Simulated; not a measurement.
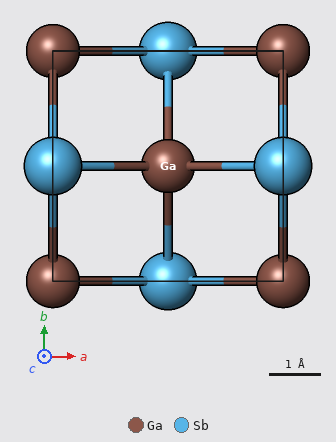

The structure (ball-and-stick view of the cell of the calculation, along the c axis). Near neighbours in the crystal (not all of them lie inside the picture): Ga has 4 Sb at 2.84 Å; Sb has 4 Ga at 2.84 Å.

## Band-structure calculation, with input and output: GaSb

The run: band-structure calculation of GaSb (P4/nmm, 4 atoms in the cell). Method and program: DFT PBE, scalar-relativistic, plane waves, PAW, no spin polarisation.

The structure was made by a generator, so it may or may not be a known phase. Figures and captions count atoms from 1; the log counts them from 0 in places.

The program's output
```
scf.n_extra_bands = 10 over 28 filled bands (N_el = 56.0): the run solves 38 bands
Engine: dft, x86_64-unknown-linux-gnu
Pseudopotentials: kind: paw
Pseudopotential: Ga, paw, valence charge 13, recommended cutoff 420 eV (normal), Ga.paw
Pseudopotential: Sb, paw, valence charge 15, recommended cutoff 420 eV (normal), Sb.paw
Functional definition: PBE
  parameter kappa = 0.804
  parameter beta = 0.06672455060314922
  exchange = pbe_x(kappa = kappa, mu = beta*pi^2/3)
  correlation = pbe_c(beta = beta)
Crystal: 4 atoms, lattice volume = 103.165 Å³
Basis set: ecut = 420 eV, 2025 PW (Γ), exchange–correlation on 64×64×72 points (8 copies of the dense FFT grid, shifted against one another)
Bands: 38, of which v1, the nominal top of the filled ones, is band 28 counted from 1 (27 counted from 0)
Symmetry: 16 space group operations
Space group: P4/nmm (ITA 129), of the structure as read, at distance tolerance 4.7e-5 Å
k-points: 126 of 1000
Non-local potential: Ga, projectors of the file, l = 0: 2, l = 1: 2, l = 2: 3, l = 3: 1
Non-local potential: Sb, projectors of the file, l = 0: 2, l = 1: 2, l = 2: 2, l = 3: 2
PAW form: soft (Blöchl's): semilocal exchange-correlation on the pseudo side does not see the compensation charge
PAW one-centre angular grid: Ga, 590 points (default); XC on 64 Gauss nodes
PAW one-centre angular grid: Sb, 590 points (default); XC on 64 Gauss nodes
Initial density: superposition of atomic densities (neutral atoms: chi_scale 0, normalization atom), corrected by the library's trained network
Initial wavefunctions: pseudopotential atomic-orbital guess
Functional: x = pbe(κ = 0.804, μ = 0.2195149727645171), c = pbe(β = 0.06672455060314922)
SCF iter   1: F=—  HF=-20534.951464 eV  |F-HF|=—  |Δ(HF+E_count)|=         —  Δρ=1.88e-3  dr2=6.86e-3  ethr=1.77e-3  ⟨swp⟩=7.2  Hψ=20810  notcnv=0  defer=112
preconditioner: auto → Kerker (q_TF=auto, 2.464 Å⁻¹)  [metal: Δε(μ)=0.018 eV  Ē_g=15.031 eV  σ=0.100 eV  W_gap=0.10  n_scr=26 (ndim 8)  ℏωp=21.9 eV  f_vac=0.000  D(μ)=1.48/eV (n_scr^D=6)]
SCF iter   2: F=—  HF=-20534.948905 eV  |F-HF|=—  |Δ(HF+E_count)|=   2.56e-3  Δρ=9.80e-4  dr2=2.14e-3  ethr=1.22e-5  ⟨swp⟩=2.2  Hψ=8685  notcnv=0  defer=126
SCF iter   3: F=—  HF=-20534.948812 eV  |F-HF|=—  |Δ(HF+E_count)|=   9.35e-5  Δρ=4.17e-4  dr2=3.42e-4  ethr=3.83e-6  ⟨swp⟩=2.9  Hψ=7710  notcnv=0  defer=126
SCF iter   4: F=—  HF=-20534.948728 eV  |F-HF|=—  |Δ(HF+E_count)|=   8.35e-5  Δρ=1.87e-4  dr2=5.48e-5  ethr=6.10e-7  ⟨swp⟩=2.0  Hψ=6587  notcnv=0  defer=126
SCF iter   5: F=—  HF=-20534.948694 eV  |F-HF|=—  |Δ(HF+E_count)|=   3.39e-5  Δρ=1.00e-4  dr2=9.69e-6  ethr=9.79e-8  ⟨swp⟩=2.0  Hψ=6716  notcnv=0  defer=126
SCF iter   6: F=—  HF=-20534.948694 eV  |F-HF|=—  |Δ(HF+E_count)|=   1.14e-7  Δρ=2.56e-5  dr2=1.08e-6  ethr=1.73e-8  ⟨swp⟩=2.0  Hψ=7965  notcnv=0  defer=126
SCF iter   7: F=-20534.948694 eV  HF=-20534.948694 eV  |F-HF|=3.65e-8  |Δ(HF+E_count)|=   1.49e-7  Δρ=9.75e-6  dr2=9.52e-8  ethr=1.79e-10  ⟨swp⟩=8.2  Hψ=25012  notcnv=0
SCF 1 converged in 7 iterations: F = -20534.948694 eV  dr2 = 9.52e-8
  greatest PAW one-centre occupation: 0.996 electrons in one spin orbital (limit 2), on the Sb atom at site 3 (counted from 0), in its partial waves of l = 2
NSCF: frozen V_eff on 129 k-points
NSCF: frozen V_eff on 196 k-points
SCF converged after 7 iterations
Free energy (F): -20534.948694 eV
Harris-Foulkes:  -20534.948694 eV  (|F-HF|=3.65e-8)
Internal energy: -20534.941337 eV  (E = F + TS)
E sigma→0 (E₀):  -20534.945016 eV
Entropy (-TS):   -0.007357 eV (-1.839 meV/atom)
Fermi energy:    8.842828 eV
--- Per-component energies (eV) ---
  E_band       = -446.212336
  E_kinetic    = 642.083464
  E_local      = -7115.515607  (includes V_loc(G=0)·N_el)
  E_nonlocal   = 1569.813027
  E_hartree    = 3283.856367
  E_xc         = -414.506205
  E_vxc        = -307.319598  (∫ρ·V_xc dr)
  E_paw        = -13123.390047  (= ΣΔE_a)
  E_vpaw       = -1803.011816  (= ΣTr[D̂ρ^β])
  E_aug_tail   = -0.000233  (compensation charges beyond the density's cutoff)
  E_ewald      = -5377.282102
  E_smearing   = -0.007357  (= −TS)
  E_closure    = -0.000000  (closes the sum)
  Σ components = -20534.948694   (vs F -20534.948694, Δ=0.00e0)
--- Forces (eV/Å), atoms counted from 1 ---
  atom   1  Ga     0.00000000     0.00000000    -0.00000000
  atom   2  Ga     0.00000000     0.00000000     0.00000000
  atom   3  Sb     0.00000000     0.00000000    -0.00133010
  atom   4  Sb     0.00000000     0.00000000     0.00133010
  max |Σ_I F_I| component: 2.17e-19 eV/Å
--- Stress (GPa, compression-positive) ---
       -0.005579       0.000000       0.000000
        0.000000      -0.005579       0.000000
        0.000000       0.000000       0.036888
  P = ⅓ Tr σ = 0.0086 GPa (0.086 kbar)
--- Band table (eV; the first three rows and the last of 126) ---
  k-point 0: bands = ["-19.8295", "-19.8278", "-19.8135", "-19.8075", "-19.8075", "-19.7954", "-19.7947", "-19.7947", "-19.7910", "-19.7856", "-5.9963", "-5.9882", "-5.9255", "-5.9251", "-5.9251", "-5.8745", "-5.8745", "-5.8534", "-5.8467", "-5.7918", "-2.5886", "0.9250", "3.9447", "5.6824", "5.6824", "5.7613", "7.8348", "9.8686", "9.8686", "10.6691", "11.5692", "12.0130", "12.1498", "12.1498", "15.0124", "15.2321", "15.2321", "15.9121"]
  k-point 1: bands = ["-19.8295", "-19.8277", "-19.8136", "-19.8074", "-19.8074", "-19.7955", "-19.7948", "-19.7948", "-19.7909", "-19.7855", "-5.9963", "-5.9882", "-5.9254", "-5.9254", "-5.9252", "-5.8746", "-5.8746", "-5.8534", "-5.8464", "-5.7918", "-2.5352", "0.7535", "4.0312", "5.7426", "5.7426", "5.7837", "7.9714", "9.6337", "9.6337", "10.2512", "11.7435", "12.0801", "12.2882", "12.2882", "15.3556", "15.3556", "15.4191", "15.9613"]
  k-point 2: bands = ["-19.8293", "-19.8275", "-19.8137", "-19.8071", "-19.8071", "-19.7956", "-19.7951", "-19.7951", "-19.7907", "-19.7854", "-5.9966", "-5.9882", "-5.9263", "-5.9263", "-5.9244", "-5.8748", "-5.8748", "-5.8534", "-5.8458", "-5.7918", "-2.3761", "0.3242", "4.2330", "5.8451", "5.9216", "5.9216", "8.1907", "9.0863", "9.0863", "9.9109", "11.2050", "12.6055", "12.6055", "12.8180", "15.4923", "15.4923", "16.1080", "16.3680"]
  k-point 125: bands = ["-19.8178", "-19.8178", "-19.8130", "-19.8130", "-19.8077", "-19.8077", "-19.7962", "-19.7962", "-19.7861", "-19.7861", "-5.9655", "-5.9655", "-5.9431", "-5.9431", "-5.8986", "-5.8986", "-5.8667", "-5.8667", "-5.8357", "-5.8357", "0.1274", "0.1274", "2.9011", "2.9011", "4.9004", "4.9004", "5.3949", "5.3949", "13.9133", "13.9133", "14.4779", "14.4779", "15.6125", "15.6125", "16.0656", "16.0656", "17.7412", "17.7412"]
--- Löwdin populations: 4 sites ---
  site symbol       q [e]
     0     Ga     13.1596
     1     Ga     13.1596
     2     Sb     14.7818
     3     Sb     14.7818
  spilling = 0.002093 (of n_electrons = 56.000000)
--- Bader charges: 4 sites ---
  site symbol  charge [e]  shift [e]
     0     Ga      0.2256     0.0001
     1     Ga      0.2256     0.0001
     2     Sb     -0.2256     0.0001
     3     Sb     -0.2256     0.0001
  estimated error of the sums over rays = 2.9e-4 e
```

File bader_charges.tsv
```
# site	symbol	x_ang	y_ang	z_ang	partial_charge_e	electrons	volume_ang3	relative_density_drop	shared_charge_e	partial_wave_shift_e
# quadrature_error_electrons = 2.9e-4
0	Ga	0.0000	0.0000	2.4950	0.22560	30.77440	20.13	-	0.22560	0.00009
1	Ga	2.2735	2.2735	2.4950	0.22561	30.77439	20.13	-	0.22561	0.00009
2	Sb	2.2735	0.0000	0.7942	-0.22559	51.22559	31.45	-	-0.22559	0.00009
3	Sb	0.0000	2.2735	4.1958	-0.22562	51.22562	31.45	-	-0.22562	0.00009
```

File populations.tsv
```
# site	symbol	l	j	q
# orbitals = lowdin
# n_electrons = 56.000000
# spilling = 0.002093
0	Ga	0_4S	-	1.381038
0	Ga	1_4P	-	1.785473
0	Ga	2_3D	-	9.993066
1	Ga	0_4S	-	1.381038
1	Ga	1_4P	-	1.785473
1	Ga	2_3D	-	9.993066
2	Sb	0_5S	-	1.683780
2	Sb	1_5P	-	3.102812
2	Sb	2_4D	-	9.995230
3	Sb	0_5S	-	1.683780
3	Sb	1_5P	-	3.102812
3	Sb	2_4D	-	9.995230
```

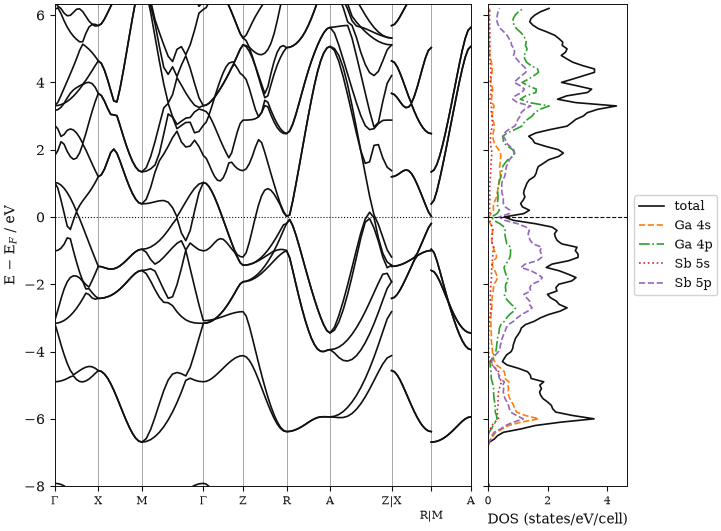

Band structure along Γ–X–M–Γ–Z–R–A–Z|X–R|M–A and density of states (projected on Löwdin-orthogonalised atomic shells), with energies from the Fermi level. Bands cross the Fermi level: a metal at this level of theory.

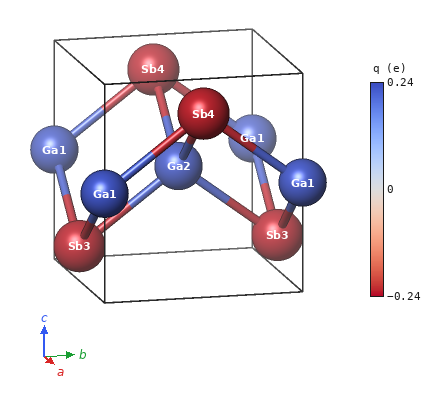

Bader charges, as the colour of each atom (ball-and-stick view of the cell of the calculation, seen slightly off an axis; atoms are numbered from 1 in the order of the input). By element: Ga +0.23 and Sb −0.23 e.

The run was set up as follows.

Input file
```yaml
crystal:
  lattice:
    - [4.5469008474, 0.0, 0.0]
    - [0.0, 4.5469008474, 0.0]
    - [0.0, 0.0, 4.9899881342]
  atoms:
    - { symbol: Ga, position: [0.0, 0.0, 0.5] }
    - { symbol: Ga, position: [0.5, 0.5, 0.5] }
    - { symbol: Sb, position: [0.5, 0.0, 0.159158929] }
    - { symbol: Sb, position: [0.0, 0.5, 0.840841071] }
basis:
  ecutwfc: 420
kpoints:
  mp_grid: { grid: [10, 10, 10] }
  band_path:
    path:
      - [[0.0, 0.0, 0.0], [0.0, 0.5, 0.0], [0.5, 0.5, 0.0], [0.0, 0.0, 0.0], [0.0, 0.0, 0.5], [0.0, 0.5, 0.5], [0.5, 0.5, 0.5], [0.0, 0.0, 0.5]]
      - [[0.0, 0.5, 0.0], [0.0, 0.5, 0.5]]
      - [[0.5, 0.5, 0.0], [0.5, 0.5, 0.5]]
    npoints: 14
hamiltonian:
  xc: pbe
scf:
  occupations: { method: gaussian, width: 0.1 }
  n_extra_bands: 10
output:
  forces: true
  stress: true
  eigenvalues: true
  populations: true
  dos: { projected: true, de: 0.02, nscf_kmesh: { grid: [12, 12, 12] } }
  bader: true
```

Command:
```bash
dft run input.yaml --threads 1 --pin off --max-ram 2560MiB --backend cpu --events-out ev --progress --plain --runs-dir out
```

Summary

| quantity | value |
| --- | --- |
| outcome | converged |
| space group (tolerance 0.01 Å) | P4/nmm (129) |
| electrons treated | 56 |
| free energy | −20534.9487 eV |
| Fermi energy | 8.843 eV |
| gap on the k-point mesh | none (metallic) |
| pressure | 0.01 GPa |
| largest force (length of the vector) | 0.001 eV/Å |
| hardware | 1 thread of Intel Xeon @ 2.70GHz, 189 GiB of memory available, shared host |
| wall time | 97 s |
| peak memory | 0.77 GiB |
